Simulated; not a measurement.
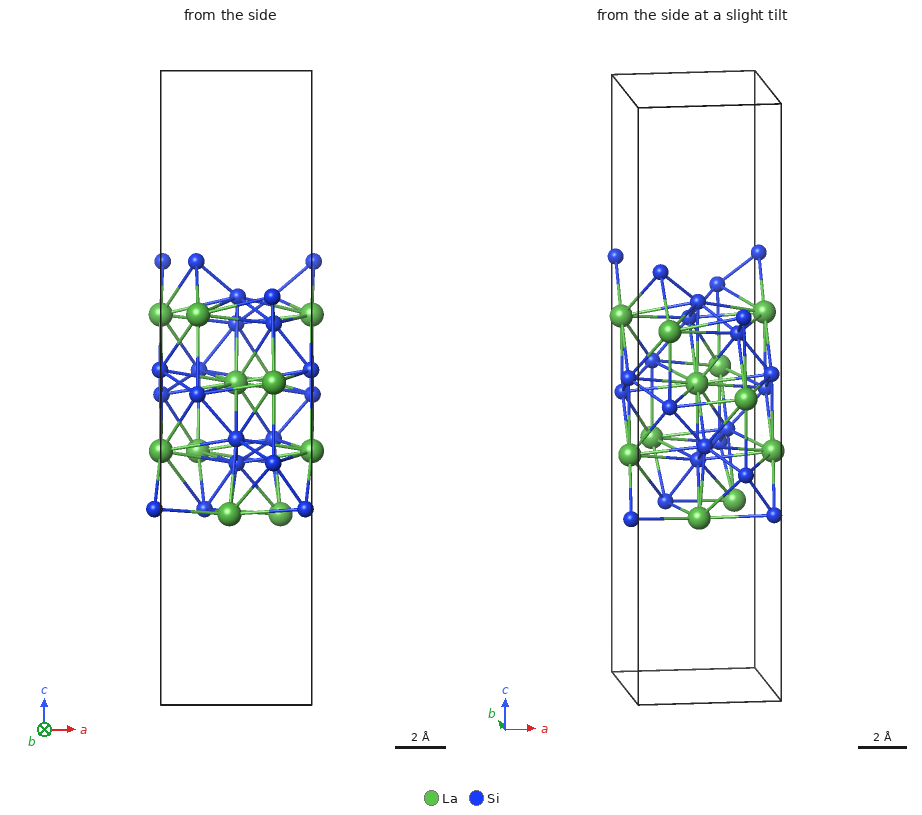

A ball-and-stick picture of a periodic slab, seen from the side and from the side at a slight tilt. The surface normal points up in side views; the box is the simulation cell.

The cell holds 8 La, 16 Si. The slab was cut from bulk LaSi2 (I4_1/amd).

### Which species face the vacuum on either side?

The top face ends in Si, the bottom face in La and Si. The faces differ, so the slab can carry a dipole.

### Give the thickness from the bottom atom to the top atom.

About 10 Å from the lowest to the highest atom, with about 15 Å of vacuum to the next image.

### Index the surface.

(1 1 2).

All computed values are from DFT PBE, scalar-relativistic, plane waves, PAW. Settings: an energy cutoff of 420 eV, a 6×5×1 mesh of k-points, Gaussian smearing of 0.1 eV, no spin polarisation.

### What work functions does the calculation give?

4.87 eV at the top and 2.53 eV at the bottom.

The cell started as a structure type filled with these elements by a generator (whether the compound takes this form wasn't checked); a slab was cut from it. The atoms were relaxed in a fixed cell with the program, DFT PBE, scalar-relativistic, plane waves, PAW.

The PBE relaxation behind this (24 atoms in its input) took 3.6 min on 4 threads of Intel Xeon 6975P-C (Granite Rapids), with a peak memory of 3.1 GiB. The command was `dft run input.yaml --threads 4 --pin off --max-ram 10240MiB --backend cpu --events-out ev --progress --plain --runs-dir out`. The host was shared, so the time is rough. The program was a development build.
